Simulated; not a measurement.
```xyz
1
Lattice="2.6673 0.0000 0.0000 0.0000 2.6673 0.0000 0.0000 0.0000 2.6673" Properties=species:S:1:pos:R:3 pbc="T T T"
Au    0.0000    0.0000    0.0000
```

Space group Pm-3m; set up as Au, simple cubic; a generated structure, not necessarily the stable one; a base cell at its own volume; computed without spin polarisation.

Method: DFT, LDA (PW92), plane waves (420 eV) with PAW, scalar-relativistic.

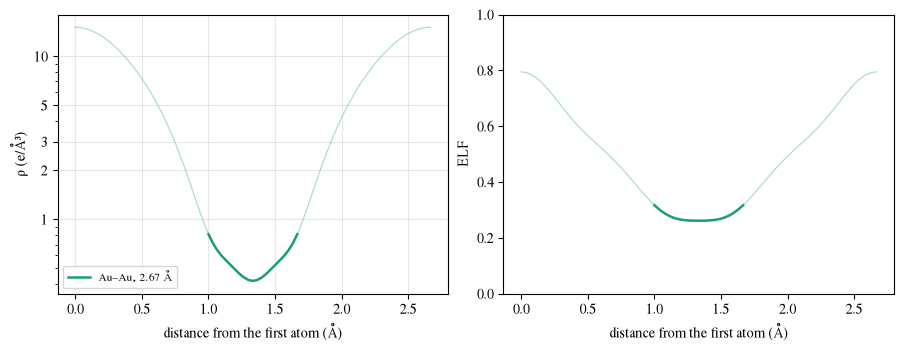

Au. Valence pseudo-density and electron localisation function along straight lines between neighbouring atoms. Thin, pale parts lie inside the atomic spheres.

Core electrons are frozen (PAW), and the valence fields are smoothed inside the atomic spheres.

**What can be read from the curves?**

Au–Au (2.67 Å): the density is about 0.42 e/Å³ at the midpoint; the ELF is about 0.25 at the midpoint: no shared electron pair shows on this line.

Time and hardware: the run behind this took 1 s of wall time on 2 threads of Arm Neoverse V1. The command was `dft run input.yaml --threads 2 --pin off --max-ram 5120MiB --backend cpu --events-out ev --progress --plain --runs-dir out`. The host was shared with other jobs. The program was a development build.
